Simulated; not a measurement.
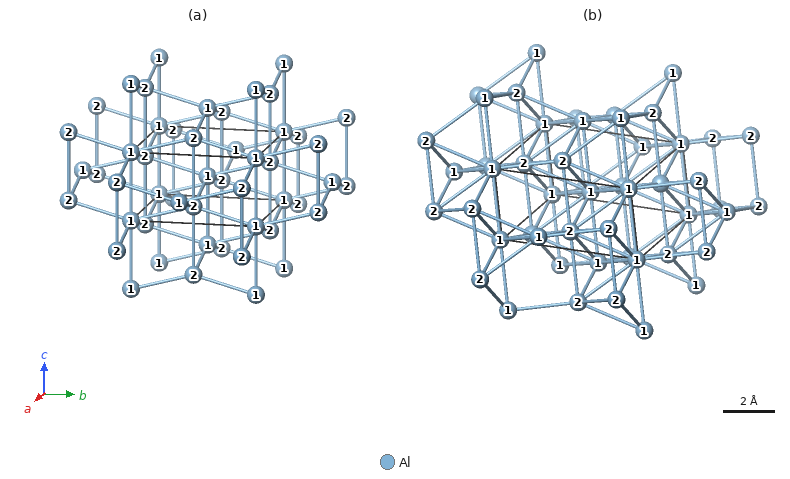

The structure of a crystal of Al (a generated structure, set up in I4_1/amd) before (left) and after (right) a relaxation, at one scale.

A ball-and-stick model of the conventional cell (2 times the calculation's cell), seen slightly off an axis. Lengths and directions refer to the drawn axes.

Phase: beta-Sn type.

These are results of DFT, PBE, plane waves (420 eV) with PAW, scalar-relativistic, not measurements. Settings: plane-wave cutoff 420 eV; k-point mesh 13 × 13 × 9; occupations fermi dirac; smearing width 0.1 eV; no spin polarisation; cell and atoms relaxed; force threshold 0.01 eV/Å; at most 60 steps.

What changed between the two?

Answer. The largest moves relative to the cell, 0.092 Å, are those of Al1 and Al2. Al1 goes along [1 −1 0]. The drawn cell changes as follows: a = b 5.036 → 5.419 Å (+7.6 %), c 2.750 → 2.803 Å (+1.9 %), α 90.0° → 104.7°, β 90.0° → 104.7°, γ 90.0° → 107.8°; the volume changes by +1.5 %. Some distances before and after: Al1–Al1 3.817 → 2.882 Å, Al1–Al2 3.255 → 2.848 Å, Al1–Al2 (another image) 2.610 → 2.833 Å, Al1–Al2 (another image) 2.610 → 2.776 Å. Bond angles that change, for instance: Al2–Al1–Al2 94.0° → 62.5°, Al2–Al1–Al2 94.0° → 110.1°, Al1–Al1–Al2 74.7° → 89.7°. The space group (tolerance 0.01 Å) goes from I4_1/amd (No. 141) to C2/c (No. 15). Over 15 accepted moves (18 points after the start) the energy falls by 0.494 eV per cell of the calculation. The largest force component goes from 0.004 to 0.00032 eV/Å. Pressure: 7.51 GPa at the start and −0.01 GPa at the end. The line search rejected the trial step at point 9 of the run, counted from 0. At 2 points the geometry stayed and the basis and grid were re-selected for the new cell (energy shift of 21.6 meV per cell of the calculation at most each time).

Timing: the PBE relaxation behind this (2 atoms in its input) took 2.3 min of wall time on one thread of Intel Xeon Platinum 8259CL (Skylake/Cascade Lake). Launch command: `dft run input.yaml --threads 1 --pin off --max-ram 3584MiB --backend cpu --events-out ev --progress --plain --runs-dir out`. The host was shared with other jobs. The program was a development build.
